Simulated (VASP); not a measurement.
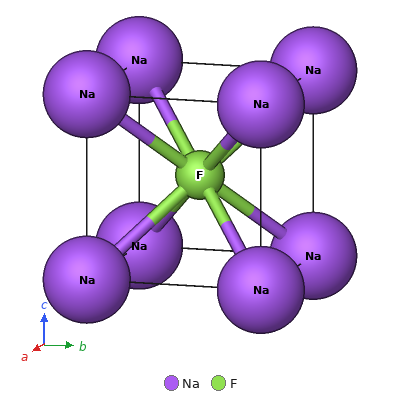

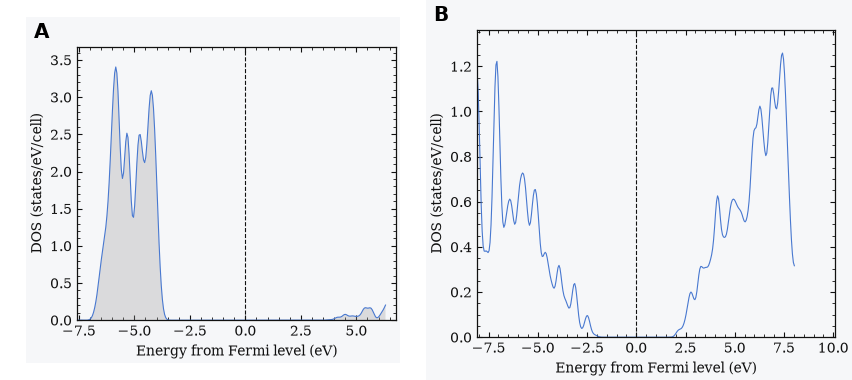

The first picture shows a structure, the second two computed total densities of states of different materials (energies from the Fermi level, put mid-gap where there is a gap; curves built from the levels of the k mesh are broadened by Gaussians of 0.3 to 0.4 eV). The structure was calculated with DFT, r2SCAN, plane waves, PAW (VASP 6.6.1).

> Which plot belongs to the structure shown?

A. The structure is NaF, space group P4/mmm, 2 atoms in the cell, CsCl type, biaxial (xy) strain −3.9%, and the calculation gives a gap of 7.6 eV. The other plot: B is C, space group I4_1/amd (No. 141), 2 atoms in the cell, diamond type, uniaxial (z) strain +1.0% (r2SCAN, gap 4.2 eV).

One of the runs behind this, the r2SCAN single point (2 atoms in its input), took 83 s (wall time) on one MPI rank of Intel Xeon Platinum 8488C. The command was `mpirun -np 1 vasp_std`. The host was shared with other jobs, which can slow a run.
